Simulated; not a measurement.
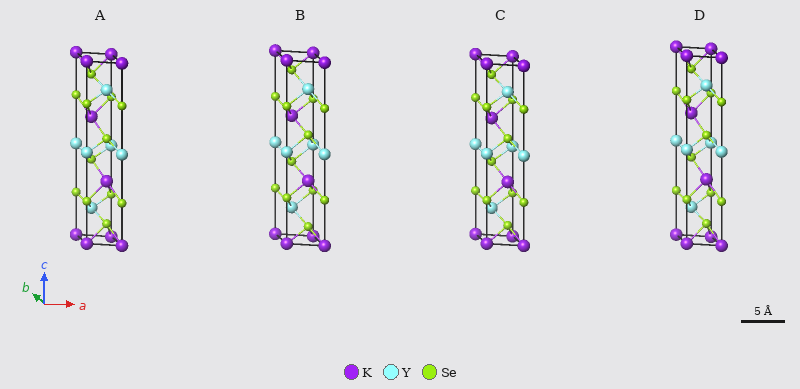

4 geometries from one relaxation of solid KYSe$_{2}$ (a generated structure, set up in R-3m), in shuffled order. A ball-and-stick model of the conventional cell (3 times the calculation's cell), seen slightly off an axis. Lengths and directions refer to the drawn axes.

These are results of DFT, PBE, plane waves, PAW, not measurements. Settings: plane-wave cutoff 420 eV; k-point mesh 6 × 6 × 6; occupations fermi dirac; smearing width 0.02 eV; no spin polarisation; cell and atoms relaxed; force threshold 0.005 eV/Å.

Order the frames from highest to lowest energy.

Answer. B, C, A, D. They are steps 0, 1, 2, 6, at +318 meV per atom, +100 meV per atom, +9.8 meV per atom relative to the last. The largest moves relative to the cell, 0.34 Å, are those of Se atoms. K and Y stay in place. The volume changes by −13.3 %, with a = b 4.581 → 4.212 Å (−8.0 %), c 22.442 → 23.011 Å (+2.5 %). Some distances before and after: Se–Y 3.239 → 2.897 Å, K–Se 3.239 → 3.321 Å. Bond angles that change, for instance: Se–K–Se 90.0° → 78.7°, K–Se–K 90.0° → 78.7°, Se–K–Se 90.0° → 101.3°. The space group stays R-3m (No. 166). The energy falls by 318 meV per atom in 5 accepted moves (6 points after the start). Largest force component: 2 eV/Å at the start, 0.0038 eV/Å at the end. The pressure goes from −6.42 to 0.03 GPa. At 1 point the geometry stayed and the basis and grid were re-selected for the new cell (energy shift of 0.1 meV per atom at most each time).

Time and hardware: the PBE relaxation behind this (4 atoms in its input) needed 60 s of wall time on 2 threads of AMD EPYC (Zen 3), with a peak memory of 0.5 GiB. Command: `dft run input.yaml --threads 2 --pin off --max-ram 2211MiB --backend cpu --events-out ev --progress --plain --runs-dir out`. The host was shared with other jobs. The program was a development build.
